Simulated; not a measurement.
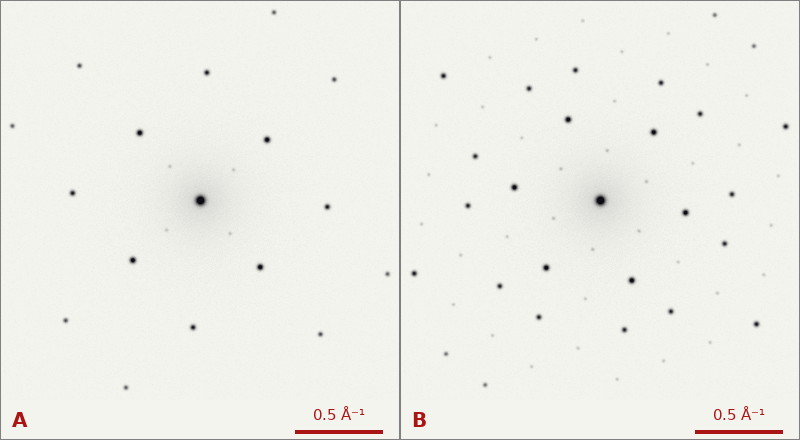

Kinematic electron diffraction patterns (200 kV, B = 0.5 Å², same scale, each along a low-index zone) of two structures of composition CaNi3, each relaxed at zero pressure with DFT PBE, scalar-relativistic, plane waves, PAW. Each run keeps the magnetic state that it reached.

The structures (standard cells):
1. Pm-3n (No. 223), a = 4.925 Å, 8 atoms; generated start, possibly hypothetical
2. Pm-3m (No. 221), a = 3.856 Å, 4 atoms; generated start, possibly hypothetical

**Which pattern belongs to which structure, and along which zone?**

A is structure 2 along [001] or an equivalent direction: square net of 1 0 0 (weak) at d = 3.86 Å and 0 1 0 (weak) at d = 3.86 Å, 90.0° apart (some points of this net are extinct or too weak to see). B is structure 1 along [111] or an equivalent direction: hexagonal net of -1 1 0 (weak) at d = 3.48 Å and -1 0 1 (weak) at d = 3.48 Å, 60.0° apart (some points of this net are extinct or too weak to see).

**Rank the structures by their computed energy.**

Structure 2 (Pm-3m, 14.34 Å³ an atom) is the lowest of these; structure 1 (Pm-3n, 14.93 Å³ an atom) lies about 160 meV an atom higher. These are static energies at 0 K; other structures, not shown, may lie lower still.

Cost: of two timed runs behind this (PBE cell relaxation; inputs of 4 to 8 atoms), the shorter took 96 s of wall time and the longer 4.1 min, on one thread of Intel Xeon Platinum 8488C (Sapphire Rapids). Launch command: `dft run input.yaml --threads 1 --pin off --max-ram 2560MiB --backend cpu --events-out ev --progress --plain --runs-dir out`. The hosts were shared, so the times are rough. The program was a development build.
